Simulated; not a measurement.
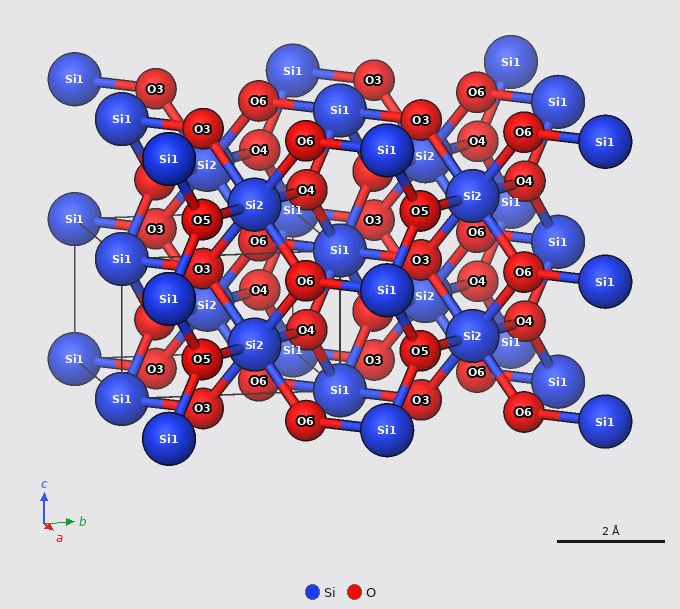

Figure 1. The input geometry of run 1 (ball-and-stick view of the cell of the calculation, repeated 2 × 2 × 2, seen slightly off an axis; atoms are numbered from 1 in the order of the input).

**What a change does: band-structure calculation on SiO₂**

System: SiO₂ (P4₂/mnm, 6 atoms in the cell).
Method of run 1: DFT, r2SCAN, plane waves, PAW, no spin polarisation.

The structure was built on a prototype by a generator. The geometry comes from this level: r2SCAN. Text and figures count atoms from 1; the logs count them from 0 in places.

Input file, run 1:
```yaml
crystal:
  lattice:
    - [4.1851888049, 0.0, 0.0]
    - [0.0, 4.1851888049, 0.0]
    - [0.0, 0.0, 2.6688398925]
  atoms:
    - { symbol: Si, position: [0.0, 0.0, 0.0] }
    - { symbol: Si, position: [0.5, 0.5, 0.5] }
    - { symbol: O, position: [0.3061010091, 0.3061010091, 0.0] }
    - { symbol: O, position: [0.1938989909, 0.8061010091, 0.5] }
    - { symbol: O, position: [0.8061010091, 0.1938989909, 0.5] }
    - { symbol: O, position: [0.6938989909, 0.6938989909, 0.0] }
kpoints:
  mp_grid: { grid: [6, 6, 10] }
  band_path:
    path:
      - [0.0, 0.0, 0.0]
      - [0.0, 0.5, 0.0]
      - [0.5, 0.5, 0.0]
      - [0.0, 0.0, 0.5]
      - [0.0, 0.5, 0.5]
      - [0.5, 0.5, 0.5]
    npoints: 1
hamiltonian:
  xc: r2scan
scf:
  occupations: { method: fixed }
  n_extra_bands: 5
output:
  forces: true
  stress: true
  eigenvalues: true
  write_density: true
  write_potential: true
  elf: true
  volumetric_format: npy
```

Command:
```bash
dft run input.yaml --threads 4 --pin off --max-ram 7372MiB --backend cpu --events-out ev --progress --plain --runs-dir out
```

Hardware: 4 threads of Intel Xeon @ 2.50GHz (Skylake/Cascade Lake), 32 GiB of memory available, shared host.

Output, shortened to warnings, some set-up lines, iterations and results (run 1):
```
Basis set: ecut = 500 eV, 1177 PW (Γ), exchange–correlation on 128×128×80 points (64 copies of the dense FFT grid, shifted against one another)
Symmetry: 16 space group operations
k-points: 60 of 360
Initial density: superposition of atomic densities (neutral atoms: chi_scale 0, normalization atom), corrected by the library's trained network
[...]
SCF iter   1: F=—  HF=-3559.039812 eV  |F-HF|=—  |Δ(HF+E_count)|=         —  Δρ=1.17e-2  dr2=5.84e-2  dr2_τ=5.22e-1  ethr=1.77e-3  ⟨swp⟩=4.9  Hψ=5923  notcnv=0  defer=180
SCF iter   2: F=—  HF=-3559.336153 eV  |F-HF|=—  |Δ(HF+E_count)|=   2.96e-1  Δρ=6.39e-3  dr2=7.26e-3  dr2_τ=1.51e-3  ethr=1.83e-4  ⟨swp⟩=3.0  Hψ=2941  notcnv=0  defer=180
SCF iter   3: F=—  HF=-3559.336982 eV  |F-HF|=—  |Δ(HF+E_count)|=   8.30e-4  Δρ=1.89e-3  dr2=6.33e-4  dr2_τ=1.09e-4  ethr=2.27e-5  ⟨swp⟩=3.0  Hψ=2142  notcnv=0  defer=180
SCF iter   4: F=—  HF=-3559.337037 eV  |F-HF|=—  |Δ(HF+E_count)|=   5.50e-5  Δρ=2.10e-4  dr2=1.09e-5  dr2_τ=1.36e-6  ethr=1.98e-6  ⟨swp⟩=2.4  Hψ=2132  notcnv=0  defer=180
SCF iter   5: F=—  HF=-3559.337037 eV  |F-HF|=—  |Δ(HF+E_count)|=   7.68e-7  Δρ=7.71e-5  dr2=2.29e-6  dr2_τ=1.23e-7  ethr=3.40e-8  ⟨swp⟩=2.0  Hψ=2030  notcnv=0  defer=111
SCF iter   6: F=—  HF=-3559.337037 eV  |F-HF|=—  |Δ(HF+E_count)|=   2.74e-8  Δρ=1.84e-5  dr2=1.19e-7  dr2_τ=3.51e-9  ethr=7.16e-9  ⟨swp⟩=2.3  Hψ=2054  notcnv=0  defer=110
SCF iter   7: F=-3559.337037 eV  HF=-3559.337037 eV  |F-HF|=2.42e-10  |Δ(HF+E_count)|=   1.13e-8  Δρ=1.73e-6  dr2=9.99e-10  dr2_τ=4.46e-11  ethr=3.13e-10  ⟨swp⟩=15.1  …
SCF 1 converged in 7 iterations: F = -3559.337037 eV  dr2 = 9.99e-10
NSCF: frozen V_eff on 6 k-points
SCF converged after 7 iterations
Free energy (F): -3559.337037 eV
Harris-Foulkes:  -3559.337037 eV  (|F-HF|=2.42e-10)
Internal energy: -3559.337037 eV  (E = F + TS)
E sigma→0 (E₀):  -3559.337037 eV
Fermi energy:    10.117299 eV
--- Per-component energies (eV) ---
  E_band       = 42.575906
  E_kinetic    = 820.125627
  E_local      = -1224.615414  (includes V_loc(G=0)·N_el)
  E_nonlocal   = 231.724378
  E_hartree    = 437.784161
  E_xc         = -404.026862
  E_vxc        = -533.686465  (∫ρ·V_xc dr)
  E_paw        = -1683.068648  (= ΣΔE_a)
  E_vpaw       = -158.448415  (= ΣTr[D̂ρ^β])
  E_aug_tail   = 0.004655  (compensation charges beyond the density's cutoff)
  E_vtau       = 31.904272  (kinetic-family band-sum trace: ∫τ·v_τ [+ j·A + Jᵃ·Aᵃ] dr)
  E_ewald      = -1736.984304
  E_core_change = -0.280630  (= ΣΔE_core)
  E_smearing   = -0.000000  (= −TS)
  E_closure    = -0.000000  (closes the sum)
  Σ components = -3559.337037   (vs F -3559.337037, Δ=0.00e0)
--- Forces (eV/Å), atoms counted from 1 ---
  atom   1  Si    -0.00000000    -0.00000000     0.00000000
  atom   2  Si    -0.00000000     0.00000000     0.00000000
  atom   3  O     -0.00000270    -0.00000270     0.00000000
  atom   4  O      0.00000270    -0.00000270     0.00000000
  atom   5  O     -0.00000270     0.00000270     0.00000000
  atom   6  O      0.00000270     0.00000270     0.00000000
  max |Σ_I F_I| component: 2.17e-18 eV/Å
--- Stress (GPa, compression-positive) ---
        0.001003       0.000000       0.000000
        0.000000       0.001003       0.000000
        0.000000       0.000000      -0.000046
  P = ⅓ Tr σ = 0.0007 GPa (0.007 kbar)
```

For run 2 the input was changed thus:
```diff
-  xc: r2scan
+  xc: lda
```

How does run 2 compare with run 1?

The total energies belong to different methods, so their difference says nothing on which is more stable or more accurate. The gap on the mesh goes from 6.51 to 5.53 eV. The pressure goes from 0.00 to −5.15 GPa. The largest force goes from 0.000 to 0.042 eV/Å. The functional changes from r2SCAN to LDA. The SCF takes 6 iterations against 7. The default cutoff goes from 500 to 420 eV with the change. The plane waves at Γ go from 1177 to 913.

Output, shortened to warnings, some set-up lines, iterations and results (run 2):
```
Basis set: ecut = 420 eV, 913 PW (Γ)
Symmetry: 16 space group operations
k-points: 60 of 360
Initial density: superposition of atomic densities (neutral atoms: chi_scale 0, normalization atom), corrected by the library's trained network
[...]
SCF iter   1: F=—  HF=-3445.437844 eV  |F-HF|=—  |Δ(HF+E_count)|=         —  Δρ=1.51e-2  dr2=8.41e-2  ethr=1.77e-3  ⟨swp⟩=4.5  Hψ=5862  notcnv=0  defer=180
SCF iter   2: F=—  HF=-3445.413381 eV  |F-HF|=—  |Δ(HF+E_count)|=   2.45e-2  Δρ=5.93e-3  dr2=6.38e-3  ethr=2.63e-4  ⟨swp⟩=2.4  Hψ=2588  notcnv=0  defer=180
SCF iter   3: F=—  HF=-3445.410999 eV  |F-HF|=—  |Δ(HF+E_count)|=   2.38e-3  Δρ=1.90e-3  dr2=5.27e-4  ethr=1.99e-5  ⟨swp⟩=2.0  Hψ=2075  notcnv=0  defer=180
SCF iter   4: F=—  HF=-3445.410782 eV  |F-HF|=—  |Δ(HF+E_count)|=   2.17e-4  Δρ=1.46e-4  dr2=3.37e-6  ethr=1.65e-6  ⟨swp⟩=1.0  Hψ=1200  notcnv=0  defer=175
SCF iter   5: F=—  HF=-3445.410781 eV  |F-HF|=—  |Δ(HF+E_count)|=   1.35e-6  Δρ=1.94e-5  dr2=5.60e-8  ethr=1.05e-8  ⟨swp⟩=2.3  Hψ=2081  notcnv=0  defer=96
SCF iter   6: F=-3445.410781 eV  HF=-3445.410781 eV  |F-HF|=1.16e-9  |Δ(HF+E_count)|=   9.75e-9  Δρ=2.94e-6  dr2=2.06e-9  ethr=1.75e-10  ⟨swp⟩=12.4  Hψ=10213  notcnv=0
SCF 1 converged in 6 iterations: F = -3445.410781 eV  dr2 = 2.06e-9
NSCF: frozen V_eff on 6 k-points
SCF converged after 6 iterations
Free energy (F): -3445.410781 eV
Harris-Foulkes:  -3445.410781 eV  (|F-HF|=1.16e-9)
Internal energy: -3445.410781 eV  (E = F + TS)
E sigma→0 (E₀):  -3445.410781 eV
Fermi energy:    10.223357 eV
--- Per-component energies (eV) ---
  E_band       = 56.100177
  E_kinetic    = 809.946391
  E_local      = -1222.289457  (includes V_loc(G=0)·N_el)
  E_nonlocal   = 246.304934
  E_hartree    = 428.324829
  E_xc         = -406.293651
  E_vxc        = -476.496391  (∫ρ·V_xc dr)
  E_paw        = -1564.986209  (= ΣΔE_a)
  E_vpaw       = -158.024859  (= ΣTr[D̂ρ^β])
  E_aug_tail   = 0.010339  (compensation charges beyond the density's cutoff)
  E_ewald      = -1736.984304
  E_core_change = 0.556347  (= ΣΔE_core)
  E_smearing   = -0.000000  (= −TS)
  E_closure    = -0.000000  (closes the sum)
  Σ components = -3445.410781   (vs F -3445.410781, Δ=0.00e0)
--- Forces (eV/Å), atoms counted from 1 ---
  atom   1  Si    -0.00000000    -0.00000000     0.00000000
  atom   2  Si    -0.00000000     0.00000000     0.00000000
  atom   3  O      0.02942865     0.02942865     0.00000000
  atom   4  O     -0.02942865     0.02942865     0.00000000
  atom   5  O      0.02942865    -0.02942865     0.00000000
  atom   6  O     -0.02942865    -0.02942865     0.00000000
  max |Σ_I F_I| component: 1.04e-17 eV/Å
--- Stress (GPa, compression-positive) ---
       -5.337658       0.000000       0.000000
        0.000000      -5.337658       0.000000
        0.000000       0.000000      -4.774551
  P = ⅓ Tr σ = -5.1500 GPa (-51.500 kbar)
```

The two runs side by side:

```csv
quantity,run 1,run 2
outcome,converged,converged
free energy per atom (eV),−593.2228,−574.2351
gap on the mesh (eV),6.51,5.53
pressure (GPa),0.00,−5.15
largest force (eV/Å),0.000,0.042
SCF iterations,7,6
irreducible k-points,60,60
plane waves at Γ,1177,913
wall time (shared host),2.9 s,1.4 s
```

For run 2: The cell is under a tension of 5.1 GPa at this level, so it is not at its equilibrium volume.
